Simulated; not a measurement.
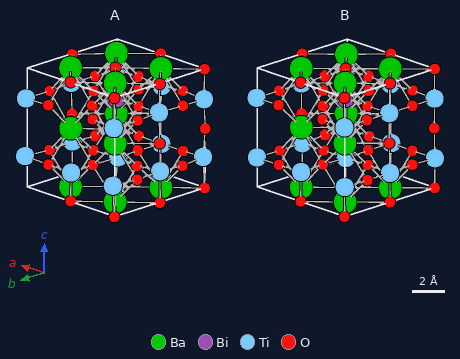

Two geometries of a defect cell of composition Ba7BiTi7O24 (cell charge +1), drawn at one scale. One is the start of a relaxation, the other its converged end. The picture is a ball-and-stick view of the cell of the calculation (origin shifted), seen from a free direction.

The calculation used DFT, PBEsol, PAW, plane waves. (plane-wave cutoff 420 eV; k-point mesh 1 × 1 × 1; mesh shifted by (0.25, 0.25, 0.25); no spin polarisation; atoms relaxed in a fixed cell; force threshold 0.03 eV/Å; at most 80 steps)

> Which of the two is the end point?

Structure A is the relaxed one. An O atom moves most: 0.17 Å along [1 1 −1]. By element the largest moves are O 0.17 Å, Ti 0.16 Å, Ba 0.08 Å, Bi 0.06 Å. The lattice vectors keep their values. Some distances before and after: O–Ti 1.942 → 2.144 Å, Ba–Ti 3.401 → 3.567 Å, Ba–Ti 3.431 → 3.596 Å, O–Ti 1.990 → 2.153 Å. Bond angles that change, for instance: O–Ti–O 178.7° → 166.6°, Bi–O–Ti 178.2° → 167.6°, Ba–O–Ti 90.0° → 99.3°. The energy falls by 1.415 eV per cell of the calculation in 8 accepted moves (9 points after the start). The largest force component goes from 3.1 to 0.026 eV/Å. The line search rejected the trial step at point 6 of the run, counted from 0.

Limits of the set-up: the periodic images lie only 7.9 Å apart, so the values are limited by the cell's size; the cell is charged, on a uniform background, and energies carry no finite-size correction.

Cost: the PBEsol relaxation behind this (39 atoms in its input) needed 75 s of wall time on 8 threads of Arm Neoverse V1. The command was `dft run in.yaml --threads 8 --pin off --max-ram 13300MiB --runs-dir r --events-out ev --progress --plain`. The host was shared, and the program was a development build.
